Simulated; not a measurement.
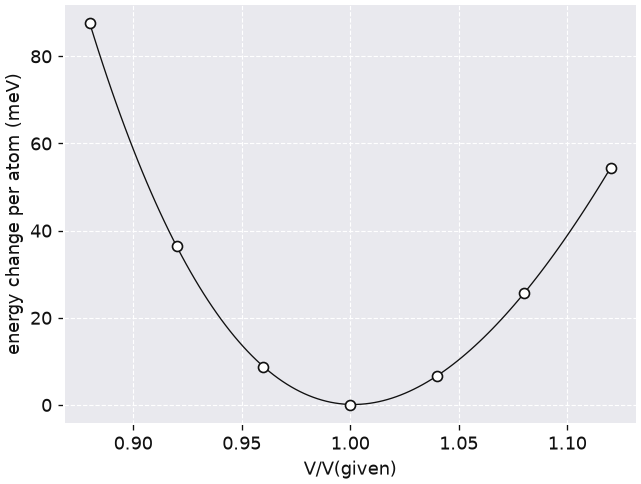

The plot gives the computed energy change per atom against V/V(given) for Sb, space group Fm-3m (No. 225).

Structure:
```xyz
1
Lattice="0.0000 2.4124 2.4124 2.4124 0.0000 2.4124 2.4124 2.4124 0.0000" Properties=species:S:1:pos:R:3 pbc="T T T"
Sb    0.0000    0.0000    0.0000
```

Computed with an electronic-structure code: plane-wave DFT, scalar-relativistic PAW made under PBE with cores redone for the functional, no dispersion; the given relaxed cell is scaled uniformly, energy at zero smearing counts from the unscaled cell, pressure at the given Fermi-Dirac smearing is positive in compression. Level: RPBE, no spin polarisation.

| setting | value |
| --- | --- |
| wave cutoff | 420 eV |
| smearing width | 0.1 eV |
| k mesh | 13×13×13 |

V(given) is 28.08 Å³/atom.

From this curve and the settings, what does the calculation give for the pressure at the same points?

The pressure falls from 9.35 GPa at V/V(given) 0.88 to −4.59 GPa at 1.12, and changes sign near 1.00.

| V/V(given) | pressure (GPa) |
| --- | --- |
| 0.88 | 9.35 |
| 0.92 | 5.57 |
| 0.96 | 2.56 |
| 1.00 | 0.13 |
| 1.04 | −1.82 |
| 1.08 | −3.37 |
| 1.12 | −4.59 |

Timing: 7 timed runs behind this (RPBE equation of state) needed 0.89 to 1.4 s of wall time each (median 0.92 s), on 2 threads (processor not recorded). The program was a development build.
